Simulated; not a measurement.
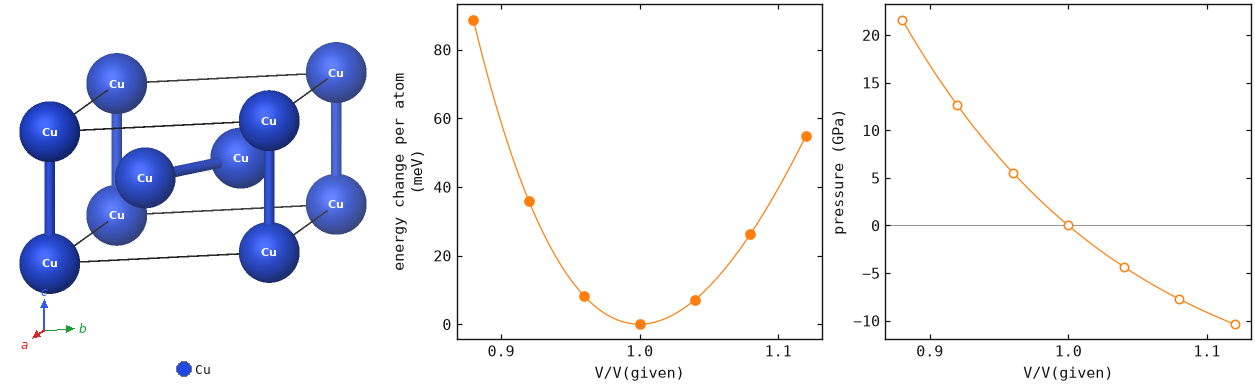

Figure. Energy change per atom and pressure against V/V(given) for Cu, space group P6/mmm (No. 191). The conventional cell is drawn beside the plot.

V(given) is 12.50 Å³/atom.

A third-order Birch–Murnaghan fit gives V0 = 12.50 Å³/atom, B0 = 122 GPa and B′ = 5.1. The energy change per atom is 88.73 meV at V/V(given) 0.88 and 54.82 meV at 1.12; the lowest computed point is at V/V(given) 1.00 (0.00 meV). The pressure falls from 21.62 GPa at V/V(given) 0.88 to −10.38 GPa at 1.12, and changes sign near 1.00.

Computed with an electronic-structure code: plane-wave DFT, scalar-relativistic PAW made under PBE with cores redone for the functional, no dispersion; the given relaxed cell is scaled uniformly, energy at zero smearing counts from the unscaled cell, pressure at the given Fermi-Dirac smearing is positive in compression. Level: revPBE, no spin polarisation.

```csv
setting,value
wave cutoff,420 eV
smearing width,0.1 eV
k mesh,12×12×16
```

Cell as given: a = 4.162 Å, b = 4.162 Å, c = 2.500 Å, α = 90.00°, β = 90.00°, γ = 120.00°; 3 atoms.

Run times: 7 timed runs behind this (revPBE equation of state; inputs of 3 atoms) took 5.5 to 10 s of wall time each (median 6.4 s), on 2 threads (processor not recorded). The program was a development build.
